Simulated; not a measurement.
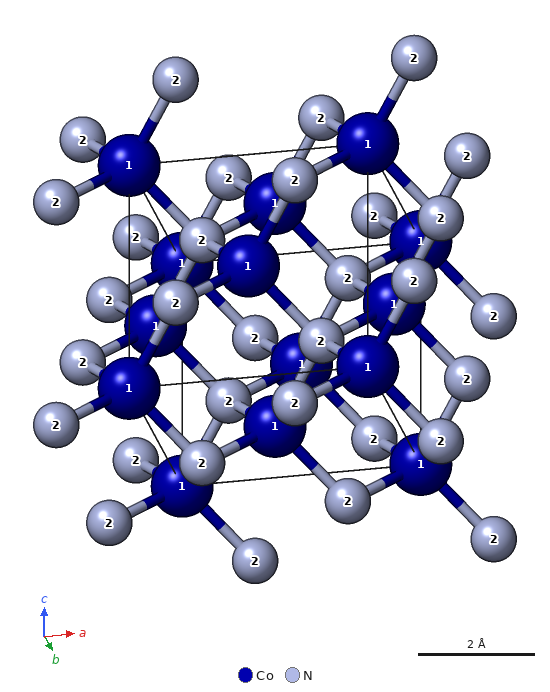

This is crystalline CoN (a generated structure, set up in F-43m). Style: ball-and-stick. Shown: the conventional cell (4 times the calculation's cell), from a free direction. Lengths and directions refer to the drawn axes.

Level of theory: DFT, PBE, PAW with the program's default frozen-core files, scalar-relativistic. (plane-wave cutoff 420 eV; k-point mesh 16 × 16 × 16; occupations fermi dirac; smearing width 0.03 eV; collinear spin)

The variant: All lengths are scaled by −1.0 % (volume −3.0 %), the atoms keeping their fractional coordinates. No relaxation follows.

Q: What is the effect?

A: Energy change: +7.0 meV per atom. The pressure goes from 0.0 to 8.1 GPa. All forces vanish by symmetry. Some distances before and after: Co–N 1.839 → 1.821 Å. The space group stays F-43m (No. 216).

Of two timed runs behind this (inputs of 2 atoms), the shorter took 15 s of wall time and the longer 33 s, on one thread (processor not recorded). The program was a development build.
